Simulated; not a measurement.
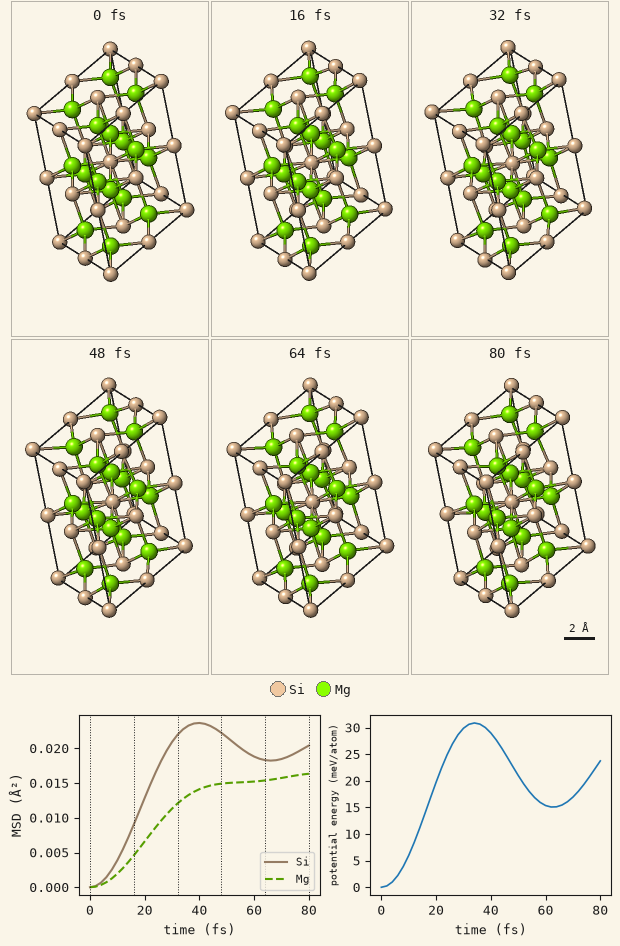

First-principles dynamics of a 24-atom cell of Mg2Si (built on the antifluorite type), 80 fs long. Frames and the history of the run. The picture is a ball-and-stick view of the reduced simulation cell, seen slightly off an axis. Bonds to atoms that aren't drawn are left out. Lengths and directions refer to the drawn axes.

Theory: DFT, PBEsol, plane waves, PAW. Set-up: plane-wave cutoff 420 eV; k-point mesh 2 × 2 × 2; Fermi-Dirac smearing 0.026 eV; Nosé-Hoover thermostat (NVT); set temperature 300 K; time step 2 fs.

The input:
```yaml
crystal:
  lattice:
    - [0.0, 6.3379263735, 6.3379263735]
    - [6.3379263735, 0.0, 6.3379263735]
    - [6.3379263735, 6.3379263735, 0.0]
  atoms:
    - { symbol: Si, position: [0.0, 0.0, 0.0] }
    - { symbol: Mg, position: [0.125, 0.125, 0.125] }
    - { symbol: Mg, position: [0.375, 0.375, 0.375] }
    - { symbol: Si, position: [0.0, 0.0, 0.5] }
    - { symbol: Mg, position: [0.125, 0.125, 0.625] }
    - { symbol: Mg, position: [0.375, 0.375, 0.875] }
    - { symbol: Si, position: [0.0, 0.5, 0.0] }
    - { symbol: Mg, position: [0.125, 0.625, 0.125] }
    - { symbol: Mg, position: [0.375, 0.875, 0.375] }
    - { symbol: Si, position: [0.0, 0.5, 0.5] }
    - { symbol: Mg, position: [0.125, 0.625, 0.625] }
    - { symbol: Mg, position: [0.375, 0.875, 0.875] }
    - { symbol: Si, position: [0.5, 0.0, 0.0] }
    - { symbol: Mg, position: [0.625, 0.125, 0.125] }
    - { symbol: Mg, position: [0.875, 0.375, 0.375] }
    - { symbol: Si, position: [0.5, 0.0, 0.5] }
    - { symbol: Mg, position: [0.625, 0.125, 0.625] }
    - { symbol: Mg, position: [0.875, 0.375, 0.875] }
    - { symbol: Si, position: [0.5, 0.5, 0.0] }
    - { symbol: Mg, position: [0.625, 0.625, 0.125] }
    - { symbol: Mg, position: [0.875, 0.875, 0.375] }
    - { symbol: Si, position: [0.5, 0.5, 0.5] }
    - { symbol: Mg, position: [0.625, 0.625, 0.625] }
    - { symbol: Mg, position: [0.875, 0.875, 0.875] }
kpoints:
  mp_grid: { grid: [2, 2, 2] }
hamiltonian:
  xc: pbesol
scf:
  occupations: { method: fermi_dirac, width: 0.026 }
md:
  ensemble: nvt_nose_hoover
  temperature: 300
  timestep: 2.0
  n_steps: 40
  initial_velocities: maxwell_boltzmann
  seed: 6942
```

Run as
```bash
dft run input.yaml --threads 4 --pin off --max-ram 3686MiB --backend cpu --events-out ev --progress --plain --runs-dir out
```

Q: What do the frames and curves show?

A: Over the second half the temperature averages 159 K (spread ±40 K). That is still far from the set 300 K: the thermostat hasn't settled it within this run. The potential energy in the second half lies on average 20.0 meV per atom above the first frame. Root-mean-square distances from the starting positions over the second half, with the common drift of all atoms taken out: Si 0.14 Å, Mg 0.12 Å. The run lasts only 80 fs, too short to tell vibration from diffusion. The conserved quantity stays between 0 and 0.06 meV per atom of its start. A straight-line fit has a slope that amounts to +0.0058 meV per atom over 80 fs (under 0.1 % of the mean kinetic energy), and the ripple about it is 0.2 % of the kinetic energy's fluctuation. With a drift under 2 % and a ripple under 7 %, the integration is accurate.

The run took 5 min on 4 threads of Arm Neoverse N1 (shared host), peak memory 1.7 GiB.
